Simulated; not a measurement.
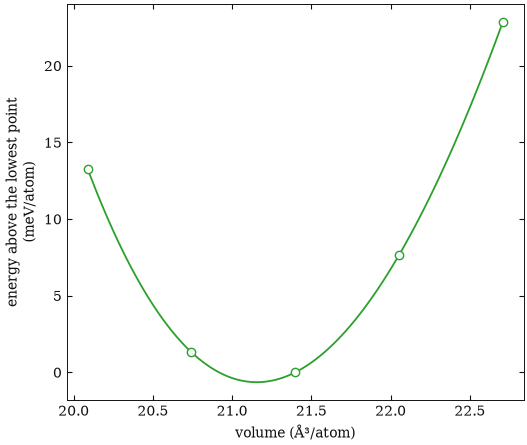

The plot gives the computed energy above the lowest point against volume for BaO, space group Fm-3m (No. 225) (one of a set of cubic test structures, which need not be the stable phase).

Method: equation of state of a cubic crystal from periodic Kohn-Sham density functional theory without spin, third-order Birch-Murnaghan fit to the free energies; pressure corrected for the finite basis (development build). Level: HSE06.

| setting | value |
| --- | --- |
| structure type | rock salt |
| atoms in cell | 2 |
| space group number | 225 |
| lattice centring | face-centred primitive |
| k mesh | 4×4×4 |
| occupation method | Fermi–Dirac |
| occupation width | 0.05 eV |
| wave cutoff | 700 eV |
| datasets | hard PAW |
| density tolerance | 1e-10 eV |
| bands | 17 |
| density cutoff ratio | 4 |
| search for lower states | default |
| exchange singularity | regularized |

**How stiff is the solid, and where is its volume at rest?**

A third-order Birch–Murnaghan fit gives V0 = 21.16 Å³/atom, B0 = 75.3 GPa and B′ = 4.5.

Caveats: modest k-mesh, values are not fully converged in k; pseudopotentials made with PBE, not this functional.

The computed values:

```tsv
volume (Å³/atom)	energy above the lowest point (meV/atom)
20.09	13.3
20.74	1.3
21.40	0.0
22.05	7.6
22.71	22.9
```
